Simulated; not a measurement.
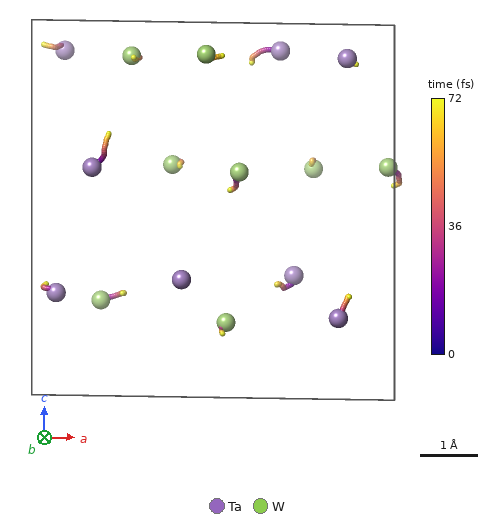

A Born-Oppenheimer molecular dynamics run of an amorphous cell of composition TaW (16 atoms in the cell), 72 fs long. Dots mark each atom's position at evenly spaced times, coloured by time; spheres stand at the starting positions. Seen along the b axis in the simulation cell.

Computed with an electronic-structure code, DFT PBEsol, scalar-relativistic, plane waves, PAW. Run with plane-wave cutoff 320 eV; k-point mesh 1 × 1 × 1; Fermi-Dirac smearing 0.452 eV; volume 1.08 times that of the reference cell; set temperature 5240 K; time step 3 fs.

Input file:
```yaml
crystal:
  lattice:
    - [6.447224, -0.026037, -0.049821]
    - [-0.026037, 6.636953, -0.02161]
    - [-0.049821, -0.02161, 6.6608]
  atoms:
    - { symbol: Ta, position: [0.0676762522, 0.348297768, 0.273379201] }
    - { symbol: Ta, position: [0.8700991296, 0.3018845393, 0.9093558164] }
    - { symbol: Ta, position: [0.7228353719, 0.6775670027, 0.3283044838] }
    - { symbol: Ta, position: [0.686083658, 0.6934964024, 0.9267348746] }
    - { symbol: Ta, position: [0.1666605808, 0.1655926795, 0.6090356152] }
    - { symbol: Ta, position: [0.0919026215, 0.8966583589, 0.9197776338] }
    - { symbol: Ta, position: [0.4130528935, 0.0318735053, 0.3129182888] }
    - { symbol: Ta, position: [0.8455093911, 0.0303768151, 0.2158944724] }
    - { symbol: W, position: [0.2759006951, 0.4753823736, 0.9080948565] }
    - { symbol: W, position: [0.9826622332, 0.5868684956, 0.6207183516] }
    - { symbol: W, position: [0.1908858409, 0.7139524387, 0.2554340153] }
    - { symbol: W, position: [0.535726892, 0.3846833778, 0.2005085124] }
    - { symbol: W, position: [0.5724793899, 0.3687541432, 0.6020780256] }
    - { symbol: W, position: [0.4813905567, 0.0726395887, 0.915013483] }
    - { symbol: W, position: [0.7771726486, 0.9896111116, 0.6137992238] }
    - { symbol: W, position: [0.388463786, 0.7603662109, 0.6194572403] }
  symmetry: { detect: false }
basis:
  ecutwfc: 320
kpoints:
  mp_grid: { grid: [1, 1, 1], shift: [0.25, 0.25, 0.25] }
hamiltonian:
  xc: pbesol
scf:
  occupations: { method: fermi_dirac, width: 0.4515 }
  lower_state_search: "off"
  convergence: { dr2_threshold: 1.0e-06 }
output:
  forces: true
  stress: true
md:
  timestep: 3.0
  n_steps: 24
  ensemble: nvt_langevin
  friction: 0.03
  temperature: 5240.0
  initial_velocities: maxwell_boltzmann
  seed: 9658
```

Run as
```bash
dft run input.yaml --threads 2 --pin off --max-ram 5120MiB --backend cpu --events-out ev --progress --plain --runs-dir out
```

What do the traces tell about the motion?

Root-mean-square distances from the starting positions over the second half, with the common drift of all atoms taken out: Ta 0.37 Å, W 0.30 Å. The run lasts only 72 fs, too short to tell vibration from diffusion. Over the second half the temperature averages 4992 K (spread ±619 K). The potential energy still changes at the end, so equilibrium isn't shown. The potential energy in the second half lies on average 332 meV per atom above the first frame. The mean pressure there is 18.5 GPa.

Limits of the set-up: the k-point mesh may be coarse for a cell with partly filled bands; the cutoff lies below the recommended one; the periodic images lie only 6.4 Å apart, so the values are limited by the cell's size.

Cost: 40 s on 2 threads of AMD EPYC 7R43 64-Core Processor (Zen 3), with other jobs on the host, peak memory 0.52 GiB.
